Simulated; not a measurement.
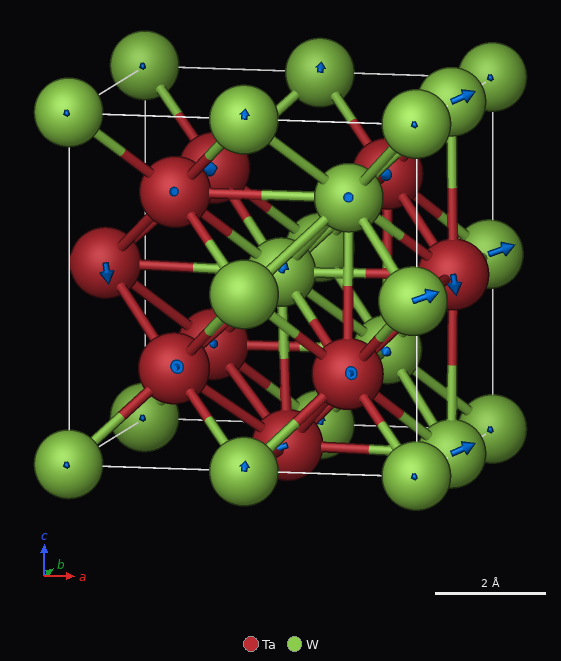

This is a relaxation of a crystal of TaW (a generated structure, set up in P1) (coarse preliminary run). The starting structure is drawn; blue arrows show the displacements (the part carried along by the change of the cell is left out), magnified 10 times.

Style: ball-and-stick. Shown: the cell of the calculation, slightly off an axis.

Case: elements placed on the bcc lattice with unlike neighbours, relaxed further on a centred mesh.

Computed with DFT PBE, scalar-relativistic, plane waves, PAW. Settings: plane-wave cutoff 420 eV; k-point mesh 3 × 3 × 3; occupations gaussian; smearing width 0.1 eV; no spin polarisation; cell and atoms relaxed; force threshold 0.04 eV/Å; at most 25 steps.

### Which element moves most?

Tantalum: up to 0.10 Å, against 0.05 Å for tungsten.

### What did the optimiser do to the structure, and how much energy did it gain?

The atom that moves furthest relative to the cell is a Ta atom (0.10 Å along [−3 0 −1]). By element the largest moves are Ta 0.10 Å, W 0.05 Å. Cell: a 6.522 → 6.499 Å (−0.3 %), b 6.540 → 6.486 Å (−0.8 %), c 6.508 → 6.488 Å (−0.3 %), β 90.2° → 90.0°. Volume −1.5 %. Near-neighbour distances that change, for instance: Ta–W 3.441 → 3.290 Å, Ta–W 3.082 → 3.210 Å, Ta–Ta 2.939 → 2.838 Å, Ta–Ta 3.369 → 3.283 Å. The space group (tolerance 0.01 Å) goes from P1 (No. 1) to P222_1 (No. 17). Over 2 accepted moves (4 points after the start) the energy falls by 0.241 eV per cell of the calculation. The largest force component goes from 1.4 to 0.016 eV/Å. The pressure goes from −2.99 to −0.01 GPa. The line search rejected the trial step at point 1 of the run, counted from 0. The SCF was repeated once at an unchanged geometry on a basis and grid sized afresh for the cell, which shifted the energy by 1.7 meV per cell of the calculation at most. Cost: 85 s on 4 threads of Arm Neoverse V2 (shared host), peak memory 1.2 GiB.
